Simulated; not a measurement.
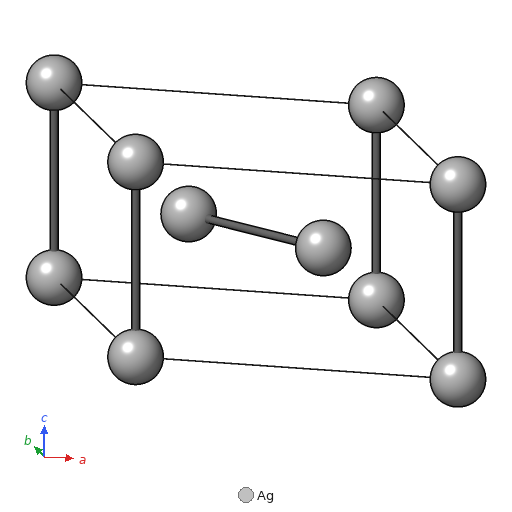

System: Ag, space group P6/mmm (No. 191). The picture shows the conventional cell.

The given structure:
```
Ag
1.0
     4.61644    0.00000    0.00000
    -2.30822    3.99795    0.00000
     0.00000    0.00000    2.76601
Ag
3
Direct
  0.00000 0.00000 0.00000
  0.33333 0.66667 0.50000
  0.66667 0.33333 0.50000
```

Input of one of the runs behind the figure:
```
crystal:
  lattice:
    - [4.5540460458, 0.0, 0.0]
    - [-2.2770230229, 3.9439195656, 0.0]
    - [0.0, 0.0, 2.7286220725]
  atoms:
    - { symbol: Ag, position: [0.0, 1.0, 0.0] }
    - { symbol: Ag, position: [0.3333333333, 0.6666666667, 0.5] }
    - { symbol: Ag, position: [0.6666666667, 0.3333333333, 0.5] }
hamiltonian:
  xc: pbesol
  pseudopotentials:
    kind: paw
    paw:
      Ag: "pseudopotentials/Ag.paw"
basis:
  ecutwfc: 420
  fft_grid_basis: typed
kpoints:
  mp_grid: { grid: [9, 9, 13], shift: [0, 0, 0] }
magnetization:
  spin_polarized: false
scf:
  occupations: { method: fermi_dirac, width: 0.1 }
  lower_state_search: "off"
output:
  stress: true
  write_density: true
  write_potential: true
  elf: true
  volumetric_format: npy
```

Command:
```bash
dft run input.yaml --threads 2 --pin off --max-ram 5120MiB --backend cpu --events-out ev --progress --plain --runs-dir out
```

Calculation: plane-wave DFT, scalar-relativistic PAW made under PBE with cores redone for the functional, no dispersion; the given relaxed cell is scaled uniformly, energy at zero smearing counts from the unscaled cell, pressure at the given Fermi-Dirac smearing is positive in compression. Level: PBEsol, no spin polarisation.

| setting | value |
| --- | --- |
| wave cutoff | 420 eV |
| smearing width | 0.1 eV |
| k mesh | 9×9×13 |

V(given) is 17.02 Å³/atom.

What does the calculation give for the energy change per atom and pressure against V/V(given)? The V/V(given) takes the values 0.88, 0.92, 0.96, 1.00, 1.04, 1.08, 1.12.

A third-order Birch–Murnaghan fit gives V0 = 17.01 Å³/atom, B0 = 113 GPa and B′ = 5.7. The energy change per atom is 114 meV at V/V(given) 0.88 and 67 meV at 1.12; the lowest computed point is at V/V(given) 1.00 (0 meV), and no other minimum shows. The pressure falls from 20.70 GPa at V/V(given) 0.88 to −9.22 GPa at 1.12, and changes sign near 1.00.

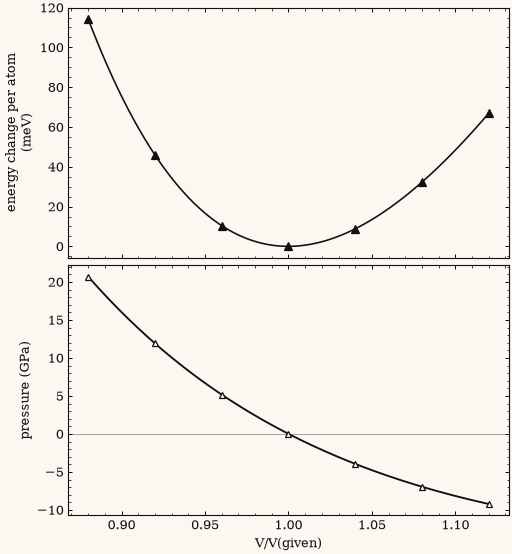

Timing: 7 timed runs behind this (PBEsol equation of state; inputs of 3 atoms) took 2.5 to 4.8 s of wall time each (median 3.5 s), on 2 threads of Intel Xeon Platinum 8375C (Ice Lake). The hosts were shared, and the program was a development build.
